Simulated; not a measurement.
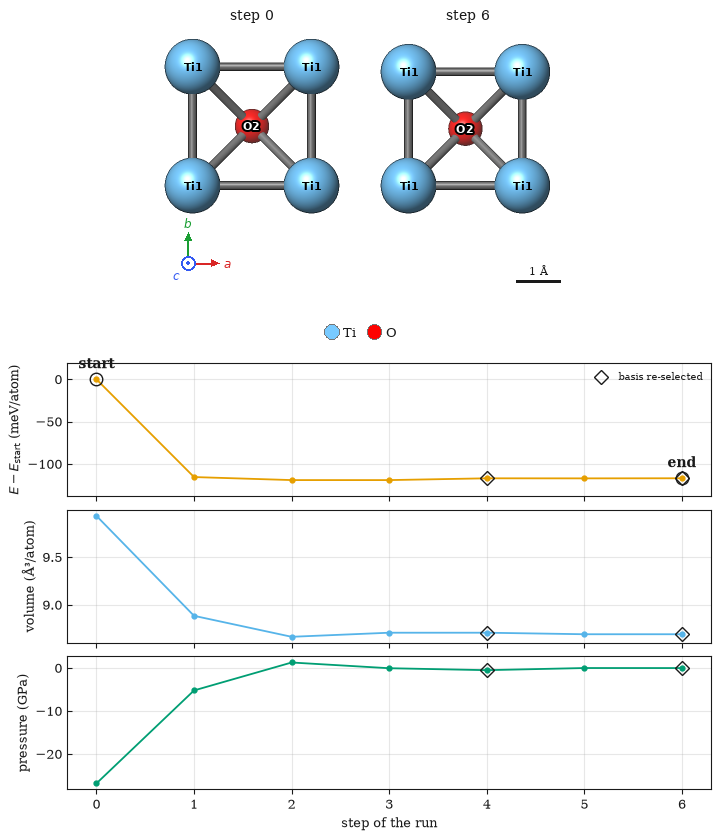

First and last geometry of a relaxation of crystalline TiO (a generated structure, set up in Pm-3m), with the history of the run. A ball-and-stick model of the cell of the calculation, seen along the c axis.

The run lets cell and atoms move.

Level of theory: Kohn-Sham DFT of a periodic cell, HSEsol, built-in PAW.

Input
```yaml
crystal:
  lattice:
    - [2.70834008, 0.0, 0.0]
    - [0.0, 2.70834008, 0.0]
    - [0.0, 0.0, 2.70834008]
  atoms:
    - { symbol: Ti, position: [0.0, 0.0, 0.0] }
    - { symbol: O, position: [0.5, 0.5, 0.5] }
hamiltonian:
  xc:
    exchange: hjs_pbesol
    correlation: pbesol
    exx: { coeff: 0.25, omega: 0.207 }
  pseudopotentials: { kind: paw }
kpoints:
  mp_grid: { grid: [5, 5, 5] }
scf:
  occupations: { method: fermi_dirac, width: 0.05 }
output:
  forces: true
  stress: true
  eigenvalues: true
relax:
  f_tol: 0.01
  max_steps: 40
  cell: { stress_tol: 0.05 }
```

Run as
```bash
dft run input.yaml --threads 2 --pin off --max-ram 5632MiB --backend cpu --events-out ev --progress --plain --runs-dir out
```

Question: Did the run converge, and what did it change?

Answer: It converged. The energy falls by 117 meV per atom in 4 accepted moves (6 points after the start). All forces vanish by symmetry, so only the cell relaxes. Pressure: −26.83 GPa at the start and 0.00 GPa at the end. The SCF was repeated twice at an unchanged geometry on a basis and grid sized afresh for the cell, which shifted the energy by 2.1 meV per atom at most. No atom moves by more than 0.005 Å relative to the cell. The drawn cell changes as follows: a = b = c 2.708 → 2.591 Å (−4.3 %); the volume changes by −12.5 %. Near-neighbour distances that change, for instance: Ti1–Ti1 2.708 → 2.591 Å, Ti1–O2 2.345 → 2.244 Å. The space group stays Pm-3m (No. 221). Cost: 44 s on 2 threads of Arm Neoverse V1, on a shared host, peak memory 0.62 GiB.

| step | E − E(0), meV/atom | pressure, GPa | volume, Å³/atom | note |
| --- | --- | --- | --- | --- |
| 0 | 0.00 | -26.83 | 9.933 |  |
| 1 | -115.37 | -5.21 | 8.886 |  |
| 2 | -118.95 | 1.29 | 8.666 |  |
| 3 | -118.96 | -0.04 | 8.709 |  |
| 4 | -116.85 | -0.50 | 8.709 | same geometry, new basis |
| 5 | -116.93 | 0.00 | 8.693 |  |
| 6 | -116.80 | 0.00 | 8.693 | same geometry, new basis |

Limits of the set-up: the k-point mesh may be coarse for a cell with partly filled bands.
